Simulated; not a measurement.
# SrAgCl3 (model cell, started as cubic perovskite with Sr in the octahedra): phonons and vibrational spectra, part 2 of 3

How does SrAgCl3 (model cell, started as cubic perovskite with Sr in the octahedra) vibrate, and is this structure a minimum?

DFT PBEsol, scalar-relativistic, plane waves, PAW; PAW set soft_1.

So far. Step 4 (Tight relaxation, k-mesh 4×4×4): The forces vanish by symmetry and the pressure is -0.009 GPa, within the tolerances set. The cell now holds 33.33 Å³/atom.

The structure was built from a prototype and need not be the compound's stable phase.

## (5) A first phonon run

The phonons are first tried on the mesh that the gap suggested.

input.yaml reads:

```yaml
crystal:
  lattice:
    - [5.5032341268, 0.0, 0.0]
    - [0.0, 5.5032341268, 0.0]
    - [0.0, 0.0, 5.5032341268]
  atoms:
    - { symbol: Ag, position: [0.0, 0.0, 0.0] }
    - { symbol: Sr, position: [0.5, 0.5, 0.5] }
    - { symbol: Cl, position: [0.5, 0.5, 0.0] }
    - { symbol: Cl, position: [0.5, 0.0, 0.5] }
    - { symbol: Cl, position: [0.0, 0.5, 0.5] }
kpoints:
  mp_grid: { grid: [4, 4, 4] }
hamiltonian:
  xc: pbesol
  pseudopotentials: { kind: paw, paw: { folder: soft_1 }, xc_functional: pbe }
scf:
  occupations: { method: fixed }
output:
  eigenvalues: true
phonons:
  method: dfpt
  dielectric: true
  rigid_motions: translations
```

On the command line:

```
$ dft run input.yaml --threads 4 --pin off --max-ram 16384MiB --backend cpu --events-out ev --progress --plain --runs-dir out
```

Numbers of over 12 decimals in the logs are rounded to 6 here.

Output:

```text
[...]
Crystal: 5 atoms, lattice volume = 166.669 Å³
Basis set: ecut = 420 eV, 3239 PW (Γ), exchange–correlation on 80×80×80 points (8 copies of the dense FFT grid, shifted against one another)
Bands: 30, of which v1, the nominal top of the filled ones, is band 25 counted from 1 (24 counted from 0)
Symmetry: 48 space group operations
k-points: 30 of 64 (irreducible under 2 space group operations, time reversal used)
[...]
optical modes at Γ + LO–TO along q̂ = [1.0000, 0.0000, 0.0000]:
      ω (cm⁻¹)  modes    IR ((D/Å)²/amu)
[...]
optical modes at Γ + LO–TO along q̂ = [0.0000, 1.0000, 0.0000]:
      ω (cm⁻¹)  modes    IR ((D/Å)²/amu)
[...]
optical modes at Γ + LO–TO along q̂ = [0.0000, 0.0000, 1.0000]:
      ω (cm⁻¹)  modes    IR ((D/Å)²/amu)
[...]
53.29      2             0.6473
         71.89      1             0.9340
        278.79      2             7.0674
        304.43      1             4.2773
[key lines of the parts left out:]
SCF converged after 11 iterations
Free energy (F): -14202.741295 eV
Fermi energy:    1.567020 eV
```

Elapsed: 39 s, on 4 threads of Arm Neoverse V1, shared host; peak memory 0.97 GiB.

This step gave:

| Property | Result |
| --- | --- |
| sum-rule residual before enforcement | 2.15e-4 eV/Å² |
| miss of the charge sum rule | 0.001262 e |
| estimated error of the dielectric tensor | 0.008423 |
| estimated error of the Born charges | 0.02182 e |
| point group | m-3m |
| highest optical mode at the zone centre (no LO-TO term) | 278.8 cm⁻¹ |
| lowest optical zone-centre mode | -88.45 cm⁻¹ |
| mean high-frequency dielectric constant | 3.355 |
| largest Born charge (third of the trace) | 2.356 e |
| top of the zone-centre spectrum with the field | 304.4 cm⁻¹ |

The highest optical mode at Γ without the field comes at 278.8 cm⁻¹, but the log warns of the mesh: “the force constants stand on the 4×4×4 k-mesh, whose period is 12.91 times the interband length at k = (0.0000, 0.0000, 0.0000), direct gap 1.544 eV, under 14: take them and everything formed from them as unconverged”.

## (6) Tight relaxation, k-mesh 6×6×6

The k mesh is raised to 6×6×6 since a zone-centre run on the first mesh warned that it was too coarse for the force constants, and the cell is relaxed again on it.

input.yaml, the sections that differ from step 5:

```yaml
kpoints:
  mp_grid: { grid: [6, 6, 6] }
output:
  forces: true
  stress: true
  eigenvalues: true
  write_density: true
  write_potential: true
  elf: true
  volumetric_format: npy
relax:
  adjacent_minimum: "off"
  f_tol: 0.001
  max_steps: 60
  cell: { stress_tol: 0.01 }
# crystal, hamiltonian, scf: as in step 5
# phonons: removed
```

Output:

```text
[...]
Crystal: 5 atoms, lattice volume = 166.669 Å³
Basis set: ecut = 420 eV, 3239 PW (Γ), exchange–correlation on 80×80×80 points (8 copies of the dense FFT grid, shifted against one another)
Bands: 30, of which v1, the nominal top of the filled ones, is band 25 counted from 1 (24 counted from 0)
Symmetry: 48 space group operations
[...]
k-points: 20 of 216
[...]
--- Relaxed structure (2 steps of the walk, 2 accepted, 1 SCFs on fresh bases) ---
[...]
cell:  # Å, volume = 166.6144 Å³
    - [5.502636, 0, 0.0]
    - [0, 5.502636, 0]
    - [0.0, 0, 5.502636]
  atoms:
    - { symbol: Ag, position: [0, 0, 0] }
    - { symbol: Sr, position: [0.5, 0.5, 0.5] }
    - { symbol: Cl, position: [0.5, 0.5, 0] }
    - { symbol: Cl, position: [0.5, 0, 0.5] }
    - { symbol: Cl, position: [0, 0.5, 0.5] }
[key lines of the parts left out:]
SCF converged after 6 iterations
Free energy (F): -14202.742204 eV
Fermi energy:    1.568986 eV
P = ⅓ Tr σ = -0.0051 GPa (-0.051 kbar)
```

The job ended after 6.5 s (4 threads; peak memory 0.5 GiB).

Little changed from the start: no atom moved by 0.005 Å and no cell edge by 0.1 %.

This step gave:

```yaml
pressure: -0.005119 GPa
gap_on_the_k_mesh: 1.310 eV
volume_per_atom: 33.32 Å³
direct_gap_on_mesh: 1.545 eV
```

The forces vanish by symmetry and the pressure is -0.005 GPa, within the tolerances set. The cell now holds 33.32 Å³/atom.

## (7) Modes at Γ

The zone centre comes first: it holds the modes that light can see, as far as symmetry allows. The response to a homogeneous field gives the Born charges and the dielectric tensor.

input.yaml, the sections that differ from step 6:

```yaml
crystal:
  lattice:
    - [5.5026364874, 0.0, 0.0]
    - [0.0, 5.5026364874, 0.0]
    - [0.0, 0.0, 5.5026364874]
  atoms:
    - { symbol: Ag, position: [0.0, 0.0, 0.0] }
    - { symbol: Sr, position: [0.5, 0.5, 0.5] }
    - { symbol: Cl, position: [0.5, 0.5, 0.0] }
    - { symbol: Cl, position: [0.5, 0.0, 0.5] }
    - { symbol: Cl, position: [0.0, 0.5, 0.5] }
output:
  eigenvalues: true
phonons:
  method: dfpt
  dielectric: true
  rigid_motions: translations
# kpoints, hamiltonian, scf: as in step 6
# relax: removed
```

Output:

```text
[...]
Crystal: 5 atoms, lattice volume = 166.614 Å³
Basis set: ecut = 420 eV, 3239 PW (Γ), exchange–correlation on 80×80×80 points (8 copies of the dense FFT grid, shifted against one another)
Bands: 30, of which v1, the nominal top of the filled ones, is band 25 counted from 1 (24 counted from 0)
Symmetry: 48 space group operations
k-points: 80 of 216 (irreducible under 2 space group operations, time reversal used)
[...]
SCF iter   1: F=—  HF=-14205.076656 eV  |F-HF|=—  |Δ(HF+E_count)|=         —  Δρ=4.61e-2  dr2=5.76e0  ethr=3.10e-3  ⟨swp⟩=7.0  Hψ=11628  notcnv=0  defer=186
[...]
SCF iter  11: F=-14202.742204 eV  HF=-14202.742204 eV  |F-HF|=4.00e-11  |Δ(HF+E_count)|=  9.08e-10  Δρ=1.03e-7  dr2=2.18e-11  ethr=1.00e-12  ⟨swp⟩=17.7  Hψ=20155  notcnv=0
SCF 1 converged in 11 iterations: F = -14202.742204 eV  dr2 = 2.18e-11
[...]
Bands: 26, of which v1, the nominal top of the filled ones, is band 25 counted from 1 (24 counted from 0)
k-points: 10 of 216
[...]
Eigensolver: Dense (10 Hₖ)
SCF iter   1: F=—  HF=-14202.719269 eV  |F-HF|=—  |Δ(HF+E_count)|=         —  Δρ=1.93e-4  dr2=9.26e-6  ethr=1.00e-1
[...]
SCF iter   4: F=-14202.719282 eV  HF=-14202.719282 eV  |F-HF|=6.13e-10  |Δ(HF+E_count)|=   3.59e-8  Δρ=2.66e-6  dr2=1.53e-8  ethr=3.27e-10
SCF 1 converged in 4 iterations: F = -14202.719282 eV  dr2 = 1.53e-8
[...]
SCF converged after 11 iterations
Free energy (F): -14202.742204 eV
[...]
Internal energy: -14202.742204 eV  (E = F + TS)
E sigma→0 (E₀):  -14202.742204 eV
Fermi energy:    1.568985 eV
[...]
--- Band table (eV; the first three rows and the last of 80) ---
  k-point 0: bands = [... 21 lower, 1.0877, 1.3344, 1.3344, 1.3344, 2.8792, 7.7202, 7.7202, 7.7202, ... 1 higher]
  k-point 1: bands = [... 21 lower, 1.0491, 1.0811, 1.3105, 1.3105, 3.1422, 7.7431, 7.9085, 7.9085, ... 1 higher]
  k-point 2: bands = [... 21 lower, 0.9120, 1.0685, 1.2970, 1.2970, 3.6572, 7.2059, 7.7908, 8.1712, ... 1 higher]
  k-point 79: bands = [... 21 lower, 0.0977, 1.5557, 1.5557, 1.5557, 3.3294, 8.6806, 8.6806, 8.6806, ... 1 higher]
[...]
ASR residual: 2.239e-4 → 0.000e0 eV/Å²; symmetrization residual: 5.490e-6 eV/Å²
  ASR residual per site (eV/Å²): 6.99e-5 2.24e-4 1.15e-4 1.15e-4 1.15e-4
[...]
ε∞ (high-frequency dielectric tensor):
        3.356122     0.000000     0.000000
        0.000000     3.356122     0.000000
        0.000000     0.000000     3.356122
[...]
Born effective charges Z* (e; rows j = field, columns β = displacement):
    site 0:
         1.74304   -0.00000    0.00000
        -0.00000    1.74304    0.00000
         0.00000    0.00000    1.74304
    site 1:
         2.35606   -0.00000   -0.00000
        -0.00000    2.35606    0.00000
        -0.00000    0.00000    2.35606
    site 2:
        -1.07390   -0.00000   -0.00000
        -0.00000   -1.07390    0.00000
        -0.00000    0.00000   -1.95130
    site 3:
        -1.07390    0.00000   -0.00000
         0.00000   -1.95130    0.00000
        -0.00000    0.00000   -1.07390
    site 4:
        -1.95130    0.00000    0.00000
         0.00000   -1.07390    0.00000
        -0.00000    0.00000   -1.07390
  Z* charge neutrality: 9.895e-4 e pre-enforcement
[...]
optical modes at Γ without the LO–TO term, one row a degenerate level:
      ω (cm⁻¹)  modes    IR ((D/Å)²/amu)
        -88.41      3             6.6937
        -81.84      3             0.0000
         53.42      3             0.9733
        279.02      3            10.6043
  optical modes at Γ + LO–TO along q̂ = [1.0000, 0.0000, 0.0000]:
      ω (cm⁻¹)  modes    IR ((D/Å)²/amu)
        -88.41      2             4.4625
        -81.84      3             0.0000
        -43.24      1             0.8791
         53.42      2             0.6489
         72.00      1             0.9340
        279.02      2             7.0695
        304.64      1             4.2773
  optical modes at Γ + LO–TO along q̂ = [0.0000, 1.0000, 0.0000]:
      ω (cm⁻¹)  modes    IR ((D/Å)²/amu)
        -88.41      2             4.4625
        -81.84      3             0.0000
        -43.24      1             0.8791
         53.42      2             0.6489
         72.00      1             0.9340
        279.02      2             7.0695
        304.64      1             4.2773
  optical modes at Γ + LO–TO along q̂ = [0.0000, 0.0000, 1.0000]:
      ω (cm⁻¹)  modes    IR ((D/Å)²/amu)
        -88.41      2             4.4625
        -81.84      3             0.0000
        -43.24      1             0.8791
         53.42      2             0.6489
         72.00      1             0.9340
        279.02      2             7.0695
        304.64      1             4.2773
```

The job ended after 82 s (4 threads; peak memory 1.7 GiB).

Reading the cycles: dr2 is the Hartree energy of the density residual (eV), the measure of convergence; HF is the Harris–Foulkes estimate of the energy, which meets the free energy F at convergence.

This step gave:

```
sum-rule residual before enforcement                    : 2.24e-4 eV/Å²
miss of the charge sum rule                             : 9.90e-4 e
estimated error of the dielectric tensor                : 0.007598
estimated error of the Born charges                     : 0.02178 e
highest optical mode at the zone centre (no LO-TO term) : 279.0 cm⁻¹
lowest optical zone-centre mode                         : -88.41 cm⁻¹
mean high-frequency dielectric constant                 : 3.356
top of the zone-centre spectrum with the field          : 304.6 cm⁻¹
```

Without the LO-TO term. Patterns of degenerate modes are one choice out of their space. Modes at Γ, with each element's share of the kinetic energy (negative means imaginary):

| mode | frequency (cm⁻¹) | symmetry | Ag % | Sr % | Cl % |
| --- | --- | --- | --- | --- | --- |
| 1 | -88.4 | T1u | 47 | 0 | 52 |
| 2 | -88.4 | T1u | 47 | 0 | 52 |
| 3 | -88.4 | T1u | 47 | 0 | 52 |
| 4 | -81.8 | T2u | 0 | 0 | 100 |
| 5 | -81.8 | T2u | 0 | 0 | 100 |
| 6 | -81.8 | T2u | 0 | 0 | 100 |
| 7 | 0.0 | acoustic | 36 | 29 | 35 |
| 8 | 0.0 | acoustic | 36 | 29 | 35 |
| 9 | 0.0 | acoustic | 36 | 29 | 35 |
| 10 | 53.4 | T1u | 17 | 47 | 36 |
| 11 | 53.4 | T1u | 17 | 47 | 36 |
| 12 | 53.4 | T1u | 17 | 47 | 36 |
| 13 | 279.0 | T1u | 0 | 23 | 77 |
| 14 | 279.0 | T1u | 0 | 23 | 77 |
| 15 | 279.0 | T1u | 0 | 23 | 77 |

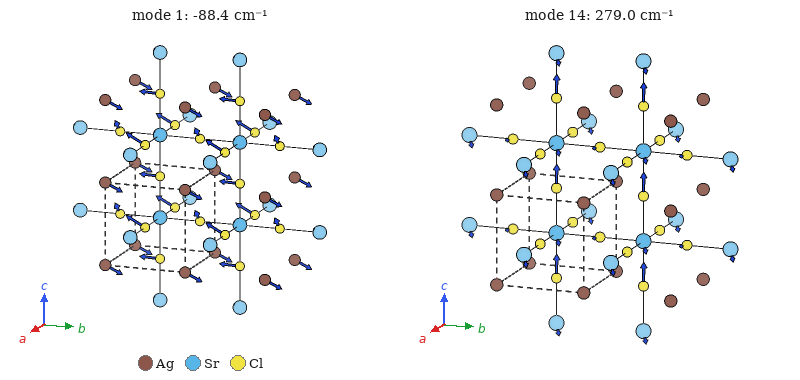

Displacement patterns of modes 1 and 14 at Γ; arrows are exaggerated. 1×2×2 cells are drawn. Some periodic images of atoms are drawn too.

Optical modes at the zone centre, without and with the macroscopic field of the longitudinal modes; each column is sorted by frequency, so a row need not hold one and the same mode. Modes with and without the field, by row:

| rank among optical modes | no field (cm⁻¹) | q along (1, 0, 0) (cm⁻¹) |
| --- | --- | --- |
| 1 | -88.4 | -88.4 |
| 2 | -88.4 | -88.4 |
| 3 | -88.4 | -81.8 |
| 4 | -81.8 | -81.8 |
| 5 | -81.8 | -81.8 |
| 6 | -81.8 | -43.2 |
| 7 | 53.4 | 53.4 |
| 8 | 53.4 | 53.4 |
| 9 | 53.4 | 72 |
| 10 | 279 | 279 |
| 11 | 279 | 279 |
| 12 | 279 | 304.6 |

Born charge (rows field, columns displacement) (e), principal values of the symmetric part by kind of site:

| atom | atoms with these values | low | middle | high | mean |
| --- | --- | --- | --- | --- | --- |
| Ag1 | 1 | 1.74 | 1.74 | 1.74 | 1.74 |
| Sr2 | 1 | 2.36 | 2.36 | 2.36 | 2.36 |
| Cl3 | 3 | -1.95 | -1.07 | -1.07 | -1.37 |

In full for Ag1:

```
1.74 0.00 0.00
0.00 1.74 0.00
0.00 0.00 1.74
```

High-frequency dielectric tensor:

```
3.36 0.00 0.00
0.00 3.36 0.00
0.00 0.00 3.36
```

Transverse modes; imaginary modes are left out. Infrared lines, with heights relative to the strongest:

| position (cm⁻¹) | label | relative intensity |
| --- | --- | --- |
| 53 | T1u | 9.2 |
| 279 | T1u | 100 |

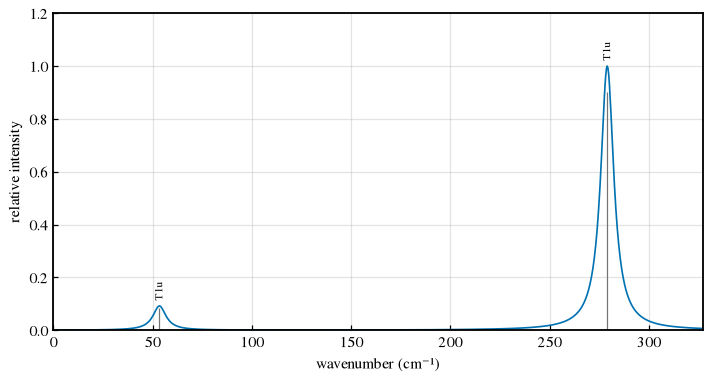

The infrared spectrum, broadened with Lorentzians of width 8 cm⁻¹; bars mark the lines.

Before it was imposed, the acoustic sum rule was missed by 2.2e-4 eV/Å² and the charge sum rule by 9.9e-4 e. Small misses are needed for a sound result but don't prove that mesh and cutoff are converged. Against the first mesh the highest mode moved by +0.2 cm⁻¹. The lowest optical mode is imaginary, 88.4i cm⁻¹, so the energy falls along it.

(Part 2 of 3 ends here.)

[Logs are printed without paths, hosts, clocks, repeated set-up lines and the standing remarks that a program may print on its own settings, such as how far it seeks lower states.]

[Hosts, paths, dates, database ids (printed as entryN), source tags and the programs' standing remarks are cut or masked in the printed files.]
